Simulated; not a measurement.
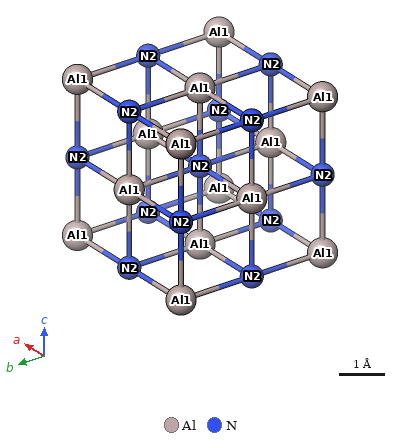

The input geometry (ball-and-stick view of the cell 4 times as large as that of the calculation, set on its symmetry axes, seen at an oblique angle; atoms are numbered from 1 in the order of the input). Near neighbours in the crystal (not all of them lie inside the picture): Al has 6 N at 1.99 Å; N has 6 Al at 1.99 Å.

# AlN: geometry relaxation

AlN (Fm-3m, 2 atoms in the cell), computed with DFT, PBE, PAW with the program's default frozen-core files, scalar-relativistic, no spin polarisation.

The structure was built on a prototype by a generator; it need not be a known phase. Its volume is 0.93 times that of the source entry. It belongs to a series of runs on one base structure; here: rocksalt relaxed under pressure, PAW files. Figures and captions count atoms from 1; the log counts them from 0 in places.

### Log
```
Engine: dft, x86_64-unknown-linux-gnu
Pseudopotentials: kind: paw
Pseudopotential: Al, paw, valence charge 3, recommended cutoff 420 eV (normal), Al.paw
Pseudopotential: N, paw, valence charge 5, recommended cutoff 420 eV (normal), N.paw
Functional definition: PBE
  parameter kappa = 0.804
  parameter beta = 0.06672455060314922
  exchange = pbe_x(kappa = kappa, mu = beta*pi^2/3)
  correlation = pbe_c(beta = beta)
Crystal: 2 atoms, lattice volume = 15.681 Å³
Basis set: ecut = 420 eV, 331 PW (Γ), exchange–correlation on 40×40×40 points (8 copies of the dense FFT grid, shifted against one another)
Bands: 8, of which v1, the nominal top of the filled ones, is band 4 counted from 1 (3 counted from 0)
Symmetry: 48 space group operations
Space group: Fm-3m (ITA 225), of the structure as read, at distance tolerance 2.5e-5 Å
k-points: 145 of 4096
Non-local potential: Al, projectors of the file, l = 0: 2, l = 1: 2, l = 2: 1
Non-local potential: N, projectors of the file, l = 0: 2, l = 1: 2, l = 2: 1
PAW form: soft (Blöchl's): semilocal exchange-correlation on the pseudo side does not see the compensation charge
PAW one-centre angular grid: Al, 110 points (default); XC on 64 Gauss nodes
PAW one-centre angular grid: N, 110 points (default); XC on 64 Gauss nodes
Initial density: superposition of atomic densities (neutral atoms: chi_scale 0, normalization atom), corrected by the library's trained network
Initial wavefunctions: pseudopotential atomic-orbital guess
Functional: x = pbe(κ = 0.804, μ = 0.2195149727645171), c = pbe(β = 0.06672455060314922)
SCF iter   1: F=—  HF=-923.843424 eV  |F-HF|=—  |Δ(HF+E_count)|=         —  Δρ=1.82e-3  dr2=3.30e-4  ethr=1.77e-3  ⟨swp⟩=4.5  Hψ=7931  notcnv=0
preconditioner: auto → none  [insulator: Δε(μ)=5.133 eV  Ē_g=17.474 eV  σ=0.080 eV  W_gap=1.00  n_scr=0 (ndim 8)  ℏωp=26.5 eV  f_vac=0.000  D(μ)=0.00/eV (n_scr^D=0)  ε∞_Penn≈3.3]
SCF iter   2: F=—  HF=-923.843419 eV  |F-HF|=—  |Δ(HF+E_count)|=   4.69e-6  Δρ=8.90e-4  dr2=4.13e-5  ethr=4.12e-6  ⟨swp⟩=2.5  Hψ=2872  notcnv=0
SCF iter   3: F=—  HF=-923.843477 eV  |F-HF|=—  |Δ(HF+E_count)|=   5.86e-5  Δρ=3.76e-4  dr2=5.88e-6  ethr=5.16e-7  ⟨swp⟩=2.1  Hψ=1612  notcnv=0
iter 4 did not close the SCF: its close was put off for the readings that it lacked (scf_convergence_deferred on its scf_iter line)
SCF iter   4: F=-923.843494 eV  HF=-923.843494 eV  |F-HF|=1.39e-7  |Δ(HF+E_count)|=   1.68e-5  Δρ=3.56e-5  dr2=5.36e-8  ethr=7.35e-8  ⟨swp⟩=3.0  Hψ=1969  notcnv=0
iter 5 did not close the SCF: its close was put off for the readings that it lacked (scf_convergence_deferred on its scf_iter line)
SCF iter   5: F=-923.843494 eV  HF=-923.843494 eV  |F-HF|=1.03e-9  |Δ(HF+E_count)|=   1.45e-7  Δρ=3.55e-6  dr2=5.41e-10  ethr=6.70e-10  ⟨swp⟩=2.8  Hψ=1887  notcnv=0
SCF iter   6: F=-923.843494 eV  HF=-923.843494 eV  |F-HF|=6.82e-13  |Δ(HF+E_count)|=   1.14e-9  Δρ=1.33e-7  dr2=1.15e-12  ethr=6.77e-12  ⟨swp⟩=1.6  Hψ=4570  notcnv=0
SCF 1 converged in 6 iterations: F = -923.843494 eV  dr2 = 1.15e-12
  greatest PAW one-centre occupation: 0.788 electrons in one spin orbital (limit 2), on the N atom at site 1 (counted from 0), in its partial waves of l = 0
relax step   1: F+E_penalty+E_count = -923.84349439 eV  Δ(F+E_penalty+E_count) = +0.000e0 eV  max|allowed force component| = 3.819e-29 eV/Å  Δτ_max = 0.0000 Å  P = +21.111 GPa  Ω = 15.681 Å³  (6 SCF iters, dr2 threshold 1.00e-7 eV, accepted)
Crystal: 2 atoms, lattice volume = 15.684 Å³
Initial density: handed on by an earlier stage of this run
Initial wavefunctions: those handed on with the density
iter 1 solved again at ethr=3.34e-9 eV; its pass at ethr=3.10e-3 eV (dr2=2.67e-7 eV) is discarded
SCF iter   1: F=—  HF=-923.843805 eV  |F-HF|=—  |Δ(HF+E_count)|=         —  Δρ=4.14e-5  dr2=2.68e-7  ethr=3.34e-9  ⟨swp⟩=1.0  Hψ=8707  notcnv=0
preconditioner: auto → none  [insulator: Δε(μ)=5.146 eV  Ē_g=17.478 eV  σ=0.080 eV  W_gap=1.00  n_scr=0 (ndim 8)  ℏωp=26.5 eV  f_vac=0.000  D(μ)=0.00/eV (n_scr^D=0)  ε∞_Penn≈3.3]
SCF iter   2: F=-923.843825 eV  HF=-923.843825 eV  |F-HF|=2.10e-8  |Δ(HF+E_count)|=   1.92e-5  Δρ=1.58e-5  dr2=2.34e-8  ethr=3.84e-10  ⟨swp⟩=2.6  Hψ=4240  notcnv=0
SCF 2 converged in 2 iterations: F = -923.843825 eV  dr2 = 2.34e-8
relax step   2: F+E_penalty+E_count = -923.84382457 eV  Δ(F+E_penalty+E_count) = -3.302e-4 eV  max|allowed force component| = 1.052e-29 eV/Å  Δτ_max = 0.0000 Å  P = +21.054 GPa  Ω = 15.684 Å³  energy of the carried Pulay correction = -9.950e-6 eV  (2 SCF iters, dr2 threshold 3.07e-8 eV, accepted)
Crystal: 2 atoms, lattice volume = 15.686 Å³
iter 1 solved again at ethr=1.71e-9 eV; its pass at ethr=3.10e-3 eV (dr2=1.37e-7 eV) is discarded
SCF iter   1: F=—  HF=-923.844121 eV  |F-HF|=—  |Δ(HF+E_count)|=         —  Δρ=2.83e-5  dr2=1.37e-7  ethr=1.71e-9  ⟨swp⟩=1.0  Hψ=8712  notcnv=0
preconditioner: auto → none  [insulator: Δε(μ)=5.145 eV  Ē_g=17.476 eV  σ=0.080 eV  W_gap=1.00  n_scr=0 (ndim 8)  ℏωp=26.5 eV  f_vac=0.000  D(μ)=0.00/eV (n_scr^D=0)  ε∞_Penn≈3.3]
SCF iter   2: F=—  HF=-923.844140 eV  |F-HF|=—  |Δ(HF+E_count)|=   1.92e-5  Δρ=1.45e-5  dr2=1.53e-8  ethr=1.71e-9  ⟨swp⟩=2.0  Hψ=1704  notcnv=0
SCF iter   3: F=-923.844140 eV  HF=-923.844140 eV  |F-HF|=1.27e-9  |Δ(HF+E_count)|=   6.79e-9  Δρ=4.70e-6  dr2=1.99e-9  ethr=9.19e-11  ⟨swp⟩=4.0  Hψ=3407  notcnv=0
SCF 3 converged in 3 iterations: F = -923.844140 eV  dr2 = 1.99e-9
relax step   3: F+E_penalty+E_count = -923.84414015 eV  Δ(F+E_penalty+E_count) = -3.156e-4 eV  max|allowed force component| = 2.671e-30 eV/Å  Δτ_max = 0.0000 Å  P = +21.002 GPa  Ω = 15.686 Å³  energy of the carried Pulay correction = -1.948e-5 eV  (3 SCF iters, dr2 threshold 7.35e-9 eV, accepted)
Initial wavefunctions: pseudopotential atomic-orbital guess (no wavefunctions were taken with the density)
iter 1 solved again at ethr=5.63e-9 eV; its pass at ethr=3.10e-3 eV (dr2=4.51e-7 eV) is discarded
SCF iter   1: F=—  HF=-923.844121 eV  |F-HF|=—  |Δ(HF+E_count)|=         —  Δρ=4.98e-6  dr2=3.68e-9  ethr=5.63e-9  ⟨swp⟩=3.3  Hψ=11768  notcnv=0
SCF iter   2: F=—  HF=-923.844140 eV  |F-HF|=—  |Δ(HF+E_count)|=   1.93e-5  Δρ=4.96e-6  dr2=1.91e-9  ethr=4.60e-11  ⟨swp⟩=2.0  Hψ=1740  notcnv=0
SCF iter   3: F=—  HF=-923.844140 eV  |F-HF|=—  |Δ(HF+E_count)|=  4.54e-10  Δρ=1.58e-6  dr2=2.38e-10  ethr=2.38e-11  ⟨swp⟩=2.4  Hψ=1640  notcnv=0
SCF iter   4: F=—  HF=-923.844140 eV  |F-HF|=—  |Δ(HF+E_count)|=  3.75e-11  Δρ=6.06e-7  dr2=5.94e-11  ethr=2.98e-12  ⟨swp⟩=2.0  Hψ=1699  notcnv=0
SCF iter   5: F=-923.844140 eV  HF=-923.844140 eV  |F-HF|=2.27e-12  |Δ(HF+E_count)|=  1.73e-11  Δρ=1.93e-7  dr2=4.42e-12  ethr=1.00e-12  ⟨swp⟩=3.6  Hψ=5408  notcnv=0
SCF 4 converged in 5 iterations: F = -923.844140 eV  dr2 = 4.42e-12
relax step   4: F+E_penalty+E_count = -923.84414015 eV  Δ(F+E_penalty+E_count) = -2.157e-10 eV  max|allowed force component| = 3.123e-30 eV/Å  Δτ_max = 0.0000 Å  P = +21.003 GPa  Ω = 15.686 Å³  stress off target by 3.29e-3 GPa  SCF on the basis re-selected at this cell (its energy is not comparable with the rows above)  (5 SCF iters)
```

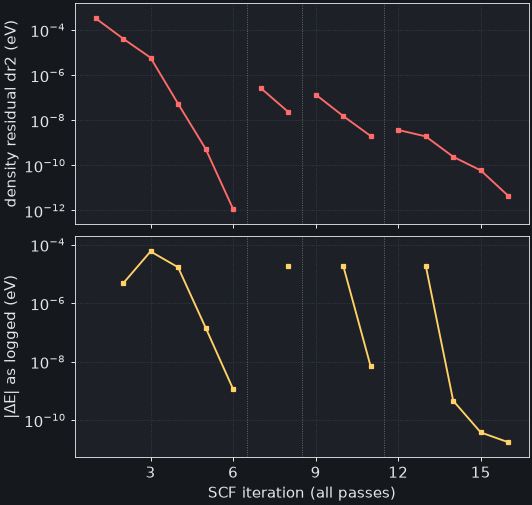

Convergence of the self-consistent field: density residual dr2 and size of the energy change against the SCF iteration. The dotted lines part the SCF passes of the relaxation: geometry steps, rejected trials and re-solves on a re-selected basis. The passes take 6, 2, 3 and 5 iterations.

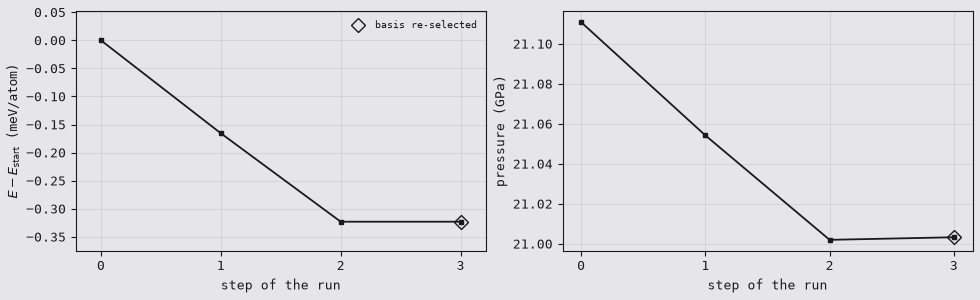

Progress of the relaxation, step by step (the first geometry is step 0 here and step 1 in the log). No atom moves by more than 0.005 Å. The cell doesn't change. The space group stays Fm-3m (No. 225). After 2 geometry steps the energy has fallen by 0.3 meV per atom. All forces vanish by symmetry, so only the cell relaxes. The pressure goes from 21.11 to 21.00 GPa. A last SCF at the same geometry on a re-selected plane-wave basis shifts the energy by next to nothing (0.0 meV per atom).

```
basis re-selected at this cell: Δ(F+E_penalty+E_count) = -2.157e-10 eV, ΔP = +0.001 GPa vs the last step (what re-selecting the basis moved, of the pressure what is left beyond the Pulay correction that the steps carried, after the strain that the cell walked since its last selection, with what the two solves' SCF thresholds leave and, on support functions, any second-order correction that the steps lacked; it is no measure of the basis error at this ecutwfc). This SCF's stress stands 3.29e-3 GPa from its target on what of the cell is left free (relax.cell.stress_tol is 3.00e-2 GPa) and its largest allowed force component is 3.12e-30 eV/Å (relax.f_tol is 5.00e-3 eV/Å): within both
SCF converged after 5 iterations
Free energy (F): -923.844140 eV
Harris-Foulkes:  -923.844140 eV  (|F-HF|=2.27e-12)
Internal energy: -923.844140 eV  (E = F + TS)
E sigma→0 (E₀):  -923.844140 eV
Fermi energy:    14.598974 eV
--- Per-component energies (eV) ---
  E_band       = 43.373030
  E_kinetic    = 165.771358
  E_local      = -164.082168  (includes V_loc(G=0)·N_el)
  E_nonlocal   = 54.714746
  E_hartree    = 60.643756
  E_xc         = -103.988524
  E_vxc        = -110.947360  (∫ρ·V_xc dr)
  E_paw        = -595.225970  (= ΣΔE_a)
  E_vpaw       = -23.371184  (= ΣTr[D̂ρ^β])
  E_aug_tail   = 0.000097  (compensation charges beyond the density's cutoff)
  E_ewald      = -341.677435
  E_smearing   = -0.000000  (= −TS)
  E_closure    = -0.000000  (closes the sum)
  Σ components = -923.844140   (vs F -923.844140, Δ=0.00e0)
--- Forces (eV/Å), atoms counted from 1 ---
  atom   1  Al    -0.00000000     0.00000000    -0.00000000
  atom   2  N      0.00000000    -0.00000000    -0.00000000
  max |Σ_I F_I| component: 5.85e-30 eV/Å
--- Stress (GPa, compression-positive) ---
       21.003288       0.000000       0.000000
        0.000000      21.003288      -0.000000
        0.000000       0.000000      21.003288
  P = ⅓ Tr σ = 21.0033 GPa (210.033 kbar)
--- Band table (eV; the first three rows and the last of 145) ---
  k-point 0: bands = ["-6.0275", "11.9891", "11.9891", "11.9891", "18.4238", "24.2646", "24.2646", "24.2646"]
  k-point 1: bands = ["-5.9430", "11.5605", "11.9352", "11.9352", "18.6923", "23.8277", "24.4037", "24.4037"]
  k-point 2: bands = ["-5.6925", "10.4764", "11.7853", "11.7853", "19.2274", "23.1537", "24.7358", "24.7358"]
  k-point 144: bands = ["-1.3415", "6.0060", "6.0060", "7.9466", "20.6657", "22.9813", "22.9813", "24.9097"]
--- Relaxed structure (3 steps of the walk, 3 accepted, 1 SCFs on fresh bases) ---
  F+E_penalty+E_count = -923.84414015 eV   max|allowed force component| = 3.123e-30 eV/Å   (the final SCF, on the basis selected at the relaxed cell)
  cell:  # Å, volume = 15.6865 Å³
    - [2.2292252643918205e-35, 1.9868492523179444, 1.9868492523179444]
    - [1.9868492523179444, 7.96058581091482e-35, 1.9868492523179444]
    - [1.9868492523179444, 1.9868492523179444, 5.09443904241105e-35]
  atoms:
    - { symbol: Al, position: [1.988115579540693e-36, -1.6725416780322015e-36, -1.041393875017974e-36] }
    - { symbol: N, position: [0.5, 0.5, 0.5] }
```

### Trajectory as extended XYZ (Å, eV, eV/Å), 4 frames, from step=1 to step=4
```
2
Lattice="0.0000 1.9866 1.9866 1.9866 0.0000 1.9866 1.9866 1.9866 0.0000" Properties=species:S:1:pos:R:3:forces:R:3 step=1 energy=-923.84349 pressure_GPa=21.11
Al    0.0000    0.0000    0.0000    0.0000   0.0000   0.0000
N     1.9866    1.9866    1.9866    0.0000   0.0000   0.0000
2
Lattice="0.0000 1.9867 1.9867 1.9867 0.0000 1.9867 1.9867 1.9867 0.0000" Properties=species:S:1:pos:R:3:forces:R:3 step=2 energy=-923.84383 pressure_GPa=21.05
Al    0.0000    0.0000    0.0000    0.0000   0.0000   0.0000
N     1.9867    1.9867    1.9867    0.0000   0.0000   0.0000
2
Lattice="0.0000 1.9868 1.9868 1.9868 0.0000 1.9868 1.9868 1.9868 0.0000" Properties=species:S:1:pos:R:3:forces:R:3 step=3 energy=-923.84414 pressure_GPa=21.00
Al    0.0000    0.0000    0.0000    0.0000   0.0000   0.0000
N     1.9868    1.9868    1.9868    0.0000   0.0000   0.0000
2
Lattice="0.0000 1.9868 1.9868 1.9868 0.0000 1.9868 1.9868 1.9868 0.0000" Properties=species:S:1:pos:R:3:forces:R:3 step=4 energy=-923.84414 pressure_GPa=21.00
Al    0.0000    0.0000    0.0000    0.0000   0.0000   0.0000
N     1.9868    1.9868    1.9868    0.0000   0.0000   0.0000
```

The run was set up as follows.

### Input
```yaml
crystal:
  lattice:
    - [0.0, 1.9866355153, 1.9866355153]
    - [1.9866355153, 0.0, 1.9866355153]
    - [1.9866355153, 1.9866355153, 0.0]
  atoms:
    - { symbol: Al, position: [0.0, 0.0, 0.0] }
    - { symbol: "N", position: [0.5, 0.5, 0.5] }
kpoints:
  mp_grid: { grid: [16, 16, 16] }
scf:
  occupations: { method: fermi_dirac, width: 0.08 }
hamiltonian:
  xc: pbe
  pseudopotentials: { kind: paw }
output:
  forces: true
  stress: true
  eigenvalues: true
relax:
  f_tol: 0.005
  max_steps: 40
  cell: { p_target: 21.0, stress_tol: 0.03 }
```

Launched with:
```bash
dft run input.yaml --threads 1 --pin off --max-ram 3584MiB --backend cpu --events-out ev --progress --plain --runs-dir out
```

### Results in brief

| quantity | value |
| --- | --- |
| outcome | converged |
| space group (tolerance 0.01 Å) | Fm-3m (225) |
| electrons treated | 8 |
| free energy | −923.8441 eV |
| Fermi energy | 14.599 eV |
| gap on the k-point mesh | 5.15 eV |
| pressure | 21.00 GPa |
| final volume | 15.69 Å³ |
| largest force (length of the vector) at the end | under 0.001 eV/Å |
| final cell | a = 2.810 Å, b = 2.810 Å, c = 2.810 Å, α = 60.00°, β = 60.00°, γ = 60.00° |
| hardware | 1 thread of Intel Xeon (Granite Rapids), 64 GiB of memory available, shared host |
| wall time | 3.6 s |
| peak memory | 0.36 GiB |

### Remarks

The cell was relaxed to the target pressure of the input; what is minimised is then the enthalpy E + pV.
